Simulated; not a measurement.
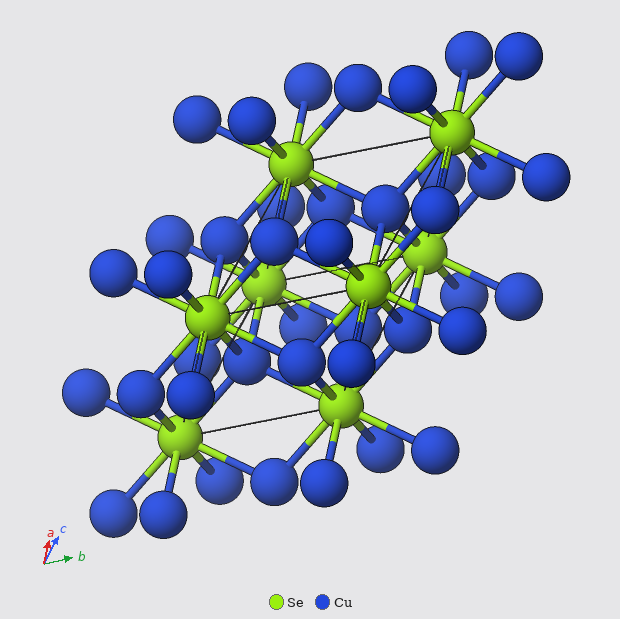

A ball-and-stick rendering, viewed from a general direction. The wireframe shows the simulation cell. Atoms just outside the outline that bond to atoms inside are added.

The input file of the run:
```yaml
crystal:
  lattice:
    - [0.0577496974, 2.8874848701, 2.8874848701]
    - [2.8874848701, 0.0577496974, 2.8874848701]
    - [2.9452345676, 2.9452345676, 1.0e-10]
  atoms:
    - { symbol: Se, position: [0.0, 0.0, 0.0] }
    - { symbol: Cu, position: [0.2383731016, 0.2383731016, 0.2616268984] }
    - { symbol: Cu, position: [0.7616268984, 0.7616268984, 0.7383731016] }
kpoints:
  mp_grid: { grid: [8, 8, 8] }
  band_path:
    path:
      - [0.0, 0.0, 0.0]
      - [0.5, 0.0, 0.5]
      - [0.625, 0.25, 0.625]
      - [0.375, 0.375, 0.75]
      - [0.5, 0.5, 0.5]
      - [0.5, 0.25, 0.75]
      - [-0.009766, -0.009766, -0.000651]
      - [0.0, 0.5, 0.0]
    npoints: 1
hamiltonian:
  xc: pbe
scf:
  occupations: { method: fermi_dirac, width: 0.02 }
  n_extra_bands: 4
output:
  forces: true
  stress: true
  eigenvalues: true
```
Run as:
```sh
dft run input.yaml --threads 4 --pin off --max-ram 4608MiB --backend cpu --events-out ev --progress --plain --runs-dir out
```

Run with DFT, PBE, plane waves, PAW and these settings: a basis cut at 420 eV, k-grid 8×8×8, Fermi-Dirac smearing of 0.02 eV, no spin polarisation.

### What does the calculation say: metal or gapped?

No gap: in this calculation bands cross the Fermi level.

### How far is the cell from zero pressure?

The computed pressure is 2.8 GPa (compressed: it would expand).

The structure comes from a structure type filled with these elements by a generator (whether the compound takes this form wasn't checked). The cell was then strained or its atoms displaced on purpose. It went into a calculation with the program.

Timing: the PBE single point behind this (3 atoms in its input) took 2.6 s of wall time on 4 threads of Arm Neoverse V2, with a peak memory of 0.39 GiB. The host was shared, and the program was a development build.
